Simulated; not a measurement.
The calculation's input:

```
crystal:
  lattice:
    - [7.2357038453, 0.0, 0.0]
    - [0.0, 7.2357038453, 0.0]
    - [0.0, 0.0, 5.2875512068]
  atoms:
    - { symbol: "Y", position: [0.5, 0.5, 0.0] }
    - { symbol: "Y", position: [0.0, 0.0, 0.0] }
    - { symbol: Cl, position: [0.817626732, 0.317626732, 0.0] }
    - { symbol: Cl, position: [0.682373268, 0.817626732, 0.0] }
    - { symbol: Cl, position: [0.5, 0.5, 0.5] }
    - { symbol: Cl, position: [0.182373268, 0.682373268, 0.0] }
    - { symbol: Cl, position: [0.317626732, 0.182373268, 0.0] }
    - { symbol: Cl, position: [0.0, 0.0, 0.5] }
basis:
  ecutwfc: 500
kpoints:
  mp_grid: { grid: [4, 4, 4] }
  band_path:
    path:
      - [[0.0, 0.0, 0.0], [0.0, 0.5, 0.0], [0.5, 0.5, 0.0], [0.0, 0.0, 0.0], [0.0, 0.0, 0.5], [0.0, 0.5, 0.5], [0.5, 0.5, 0.5], [0.0, 0.0, 0.5]]
      - [[0.0, 0.5, 0.0], [0.0, 0.5, 0.5]]
      - [[0.5, 0.5, 0.0], [0.5, 0.5, 0.5]]
    npoints: 14
hamiltonian:
  xc: r2scan
scf:
  occupations: { method: gaussian, width: 0.02 }
  n_extra_bands: 20
output:
  forces: true
  stress: true
  eigenvalues: true
  populations: true
  dos: { projected: true, de: 0.02, nscf_kmesh: { grid: [6, 6, 6] } }
  bader: true
  write_density: true
  write_potential: true
  elf: true
  volumetric_format: npy
```

Command:

```sh
dft run input.yaml --threads 1 --pin off --max-ram 2560MiB --backend cpu --events-out ev --progress --plain --runs-dir out
```

Below, planes, directions and counts refer to the conventional cell (a = 7.24 Å, b = 7.24 Å, c = 5.29 Å, α = 90.00°, β = 90.00°, γ = 90.00°).

Space group P4/mbm; a structure generated by program, which may or may not match a known phase.

The calculation used an electronic-structure code, DFT r2SCAN, scalar-relativistic, plane waves, PAW.

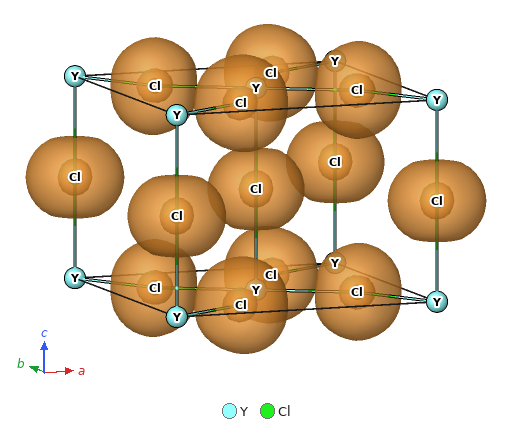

YCl₃. Isosurface of the electron localisation function at 0.75 (orange), seen slightly off an axis. Core shells and regions of very low density are left out. Sticks mark near contacts.

What do the ELF domains correspond to?

Answer. The ELF exceeds this value in six regions wrapped around Cl (the valence shell of each), counted in one cell of 8 atoms. Regions shared between cells count once.

Values along the shortest contacts:
Y–Cl (2.64 Å): the ELF peaks at about 0.85 in the valence shell of Cl, 0.9 Å from its nucleus, and is about 0.20 at the midpoint (a closed-shell, largely ionic contact).

Run time: the r2SCAN single point behind this (8 atoms in its input) took 3.2 min on one thread of Intel Xeon at 2.7 GHz, with a peak memory of 1.6 GiB. The host was shared with other jobs. The program was a development build.
